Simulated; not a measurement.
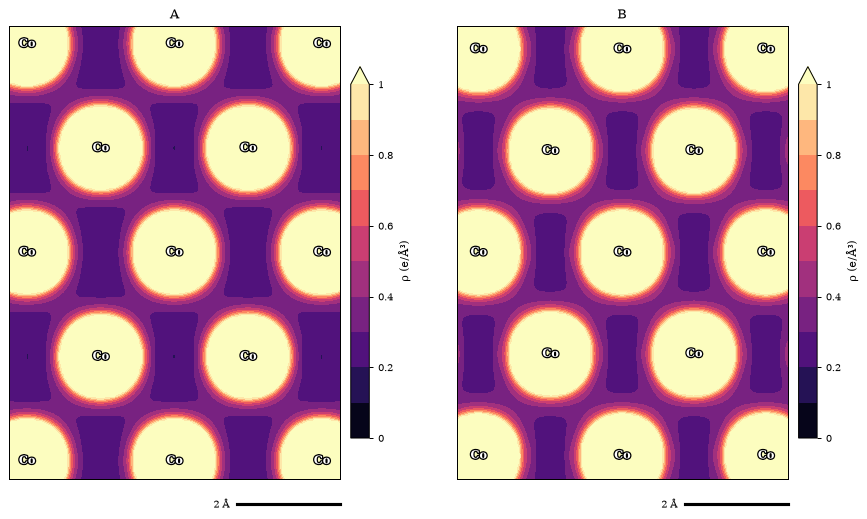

Co. The valence charge density (pseudo) of two cells that differ in size, on the (011) plane of each (indices in the axes of the calculation cell), at one length scale and on one colour scale; one has 11.0 and the other 11.9 Å³ an atom.

Theory: DFT, RPBE, plane waves (420 eV) with PAW, scalar-relativistic.

The density is the valence pseudo-density of a PAW calculation; it isn't the true density close to the nuclei.

The larger cell:

```yaml
crystal:
  lattice:
    - [2.87248, 0.00000, 0.00000]
    - [0.00000, 2.87248, 0.00000]
    - [0.00000, 0.00000, 2.87248]
  atoms:
    - { symbol: Co, position: [0.00000, 0.00000, 0.00000] }
    - { symbol: Co, position: [0.50000, 0.50000, 0.50000] }
```

The smaller cell: a = 2.800 Å, b = 2.800 Å, c = 2.800 Å, α = 90.00°, β = 90.00°, γ = 90.00°.

**Which is the denser cell? Describe the effect of the change.**

Panel B is the smaller cell, by 7 % in volume. From the larger cell to the smaller, the shortest Co–Co contact goes from 2.49 to 2.42 Å, and the density at its midpoint from 0.33 to 0.37 e/Å³; the pressure goes from −6 to 8 GPa.

Run times: of two timed runs behind this (RPBE equation of state; inputs of 2 atoms), the shorter needed 6.5 s of wall time and the longer 6.8 s, on 2 threads of Intel Xeon Platinum 8259CL (Skylake/Cascade Lake). The hosts were shared with other jobs. The program was a development build.
